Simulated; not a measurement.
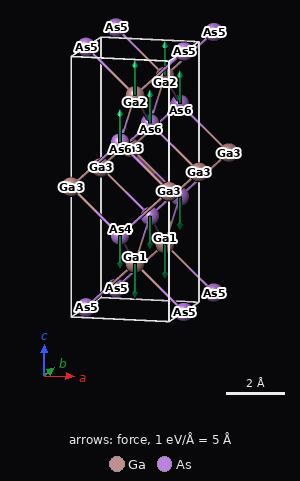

Starting geometry of solid GaAs (a generated structure, set up in Pmmm) (coarse preliminary run) with the computed forces as green arrows. A ball-and-stick model of the cell of the calculation, repeated 1 × 2 × 1 with one cell outlined, seen slightly off an axis.

Theory: DFT PBE, scalar-relativistic, plane waves, PAW.

Input
```yaml
crystal:
  lattice:
    - [3.50171067, 0.0, 0.0]
    - [0.0, 3.95262127, 0.0]
    - [0.0, 0.0, 9.13259032]
  atoms:
    - { symbol: Ga, position: [0.5, 0.5, 0.17804846] }
    - { symbol: Ga, position: [0.5, 0.5, 0.82195154] }
    - { symbol: Ga, position: [0.0, 0.0, 0.5] }
    - { symbol: As, position: [0.5, 0.0, 0.32195154] }
    - { symbol: As, position: [0.0, 0.5, 0.0] }
    - { symbol: As, position: [0.5, 0.0, 0.67804846] }
basis:
  ecutwfc: 420
kpoints:
  mp_grid: { grid: [6, 4, 2] }
hamiltonian:
  xc: pbe
scf:
  occupations: { method: gaussian, width: 0.1 }
  lower_state_search: "off"
output:
  forces: true
  stress: true
  eigenvalues: true
relax:
  adjacent_minimum: "off"
  f_tol: 0.04
  max_steps: 70
  cell: { stress_tol: 0.4 }
```

Launched with:
```bash
dft run input.yaml --threads 1 --pin off --max-ram 2560MiB --backend cpu --events-out ev --progress --plain --runs-dir out
```

Q: Is this structure relaxed? If not, where do the atoms go?

A: It isn't relaxed: the largest force vector, on Ga atoms, is 0.26 eV/Å. The final displacements have little in common with the starting forces (cosine between the two patterns 0.17). The largest moves relative to the cell, 0.067 Å, are those of Ga1 and Ga2. Ga1 goes along −c. By element the largest moves are Ga 0.067 Å, As 0.049 Å. Cell: a 3.502 → 3.813 Å (+8.9 %), b 3.953 → 3.934 Å (−0.5 %), c 9.133 → 9.890 Å (+8.3 %). Volume +17.4 %. Among the contacts that change: Ga3–As4 2.389 → 2.562 Å, Ga1–As5 2.389 → 2.550 Å, Ga1–As4 2.373 → 2.498 Å. Among the angles between lasting bonds that change: As6–Ga2–As6 112.8° → 103.9°, Ga2–As6–Ga2 112.8° → 103.9°, Ga1–As5–Ga1 94.2° → 96.8°. The space group stays Pmmm (No. 47). The energy falls by 183 meV per atom in 4 accepted moves (5 points after the start). The largest force component goes from 0.26 to 0.024 eV/Å. Pressure: 13.81 GPa at the start and 0.12 GPa at the end. The SCF was repeated once at an unchanged geometry on a basis and grid sized afresh for the cell, which shifted the energy by 1.7 meV per atom at most.

Limits of the set-up: the k-point mesh may be coarse for a cell with partly filled bands.

Run time: the PBE cell relaxation behind this (6 atoms in its input) took 68 s (wall time) on one thread of Arm Neoverse V1, with a peak memory of 0.47 GiB. The host was shared, so the time is rough. The program was a development build.
